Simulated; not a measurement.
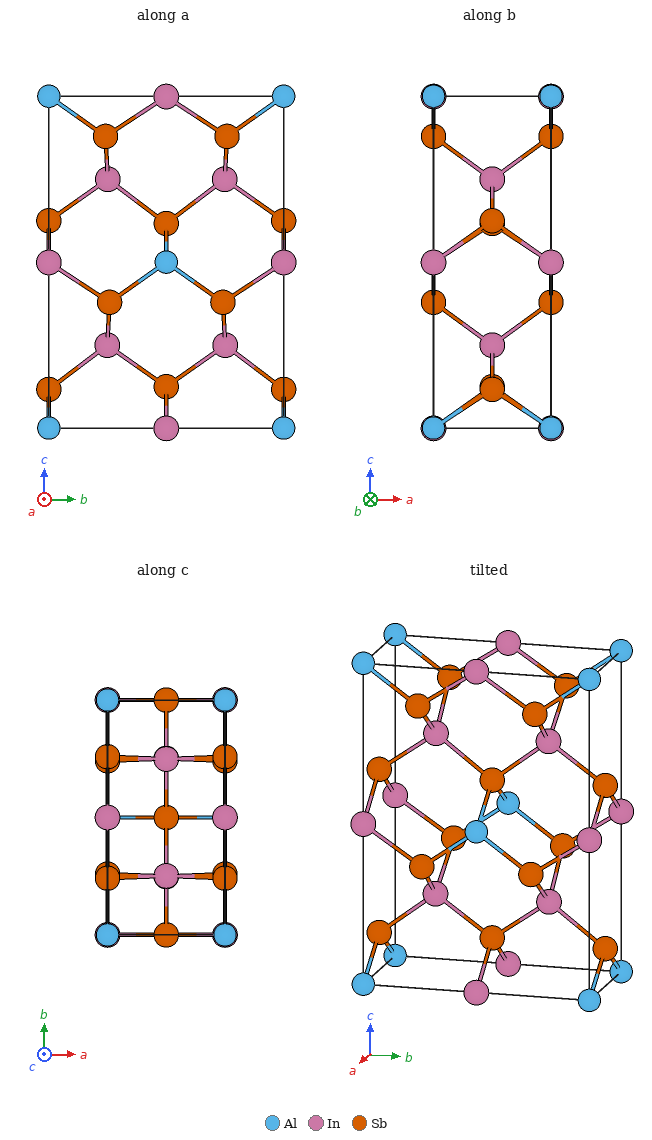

The structure above is drawn in ball-and-stick style and viewed along the a axis, along the b axis, along the c axis and slightly off an axis. The conventional unit cell is drawn as a box.

Lattice parameters: a = 4.5683 Å, b = 9.1347 Å, c = 12.9074 Å, α = 90.000°, β = 90.000°, γ = 90.000°.

Q: Reconstruct the structure as a CIF with its space group and independent sites, with free fractional coordinates to two decimals.

A:
```cif
data_structure
_symmetry_space_group_name_H-M 'A m m 2'
_symmetry_Int_Tables_number 38
_cell_length_a 4.5683
_cell_length_b 9.1347
_cell_length_c 12.9074
_cell_angle_alpha 90.000
_cell_angle_beta 90.000
_cell_angle_gamma 90.000
_cell_volume 538.63
loop_
_atom_site_label
_atom_site_type_symbol
_atom_site_symmetry_multiplicity
_atom_site_Wyckoff_symbol
_atom_site_fract_x
_atom_site_fract_y
_atom_site_fract_z
_atom_site_occupancy
Al1 Al 2 a 0.00 0.50 0.50 1
In1 In 4 e 0.50 0.25 0.75 1
In2 In 2 a 0.00 0.50 0.00 1
Sb1 Sb 2 b 0.50 0.50 0.62 1
Sb2 Sb 4 d 0.00 0.24 0.88 1
Sb3 Sb 2 b 0.50 0.50 0.1250 1
```

Starting structure: a structure type filled with these elements by a generator (whether the compound takes this form wasn't checked). Earlier steps of the study, as a rule a relaxation of our own, may have changed the cell and positions, so they can lie some per cent off the listed ones. It was the input of a calculation with the program.

Time and hardware: the r2SCAN single point behind this (8 atoms in its input) needed 31 s of wall time on 4 threads of Arm Neoverse V1, with a peak memory of 1.3 GiB. Launch command: `dft run input.yaml --threads 4 --pin off --max-ram 6451MiB --backend cpu --events-out ev --progress --plain --runs-dir out`. The host was shared, and the program was a development build.
